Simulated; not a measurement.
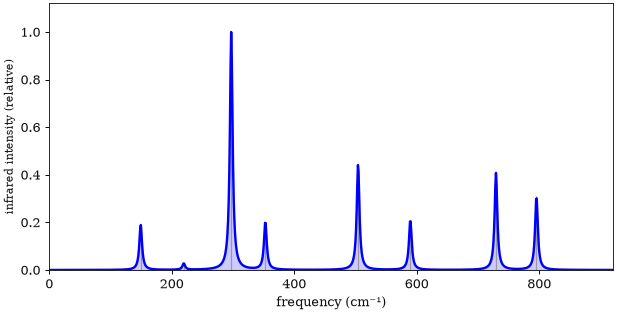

Method: perturbation theory at the zone centre of a relaxed insulator, optical modes (intensities summed over a level), dielectric tensors and Born charges, a negative frequency is imaginary, spin-unpolarised plane waves. Level: PBEsol.

- periodic directions: 3
- potentials: PAW
- wave cutoff: 420 eV
- k mesh: 8×8×8

Structure:
```yaml
crystal:
  lattice:
    - [-1.85711, 1.85711, 4.90090]
    - [1.85711, -1.85711, 4.90090]
    - [1.85711, 1.85711, -4.90090]
  atoms:
    - { symbol: Hf, position: [0.00000, 0.00000, 0.00000] }
    - { symbol: Si, position: [0.75000, 0.25000, 0.50000] }
    - { symbol: O, position: [0.92785, 0.42785, 0.50000] }
    - { symbol: O, position: [0.22050, 0.22050, 0.00000] }
    - { symbol: O, position: [0.57215, 0.07215, 0.50000] }
    - { symbol: O, position: [0.77950, 0.77950, 0.00000] }
```

Figure. Infrared spectrum of the zone-centre phonons for HfSiO₄, space group I-4m2 (No. 119) (cell built by us, not taken from a database). Lines are broadened by Lorentzians of 5.3 cm⁻¹ full width; the spectrum is scaled to its strongest line. These are zero-field (TO) frequencies; inactive modes don't show.

The strongest infrared line is at 297.2 cm⁻¹, followed by 504.3 (44 % of it), 729.4 (41 % of it) and 795.5 (31 % of it).

Time and hardware: the PBEsol phonon run behind this took 4.6 min on 4 threads of AMD EPYC 7R43 (Zen 3), with a peak memory of 2.6 GiB. Launch command: `dft run input.yaml --threads 4 --pin off --max-ram 6451MiB --backend cpu --events-out ev --progress --plain --runs-dir out`. The host was shared, and the program was a development build.
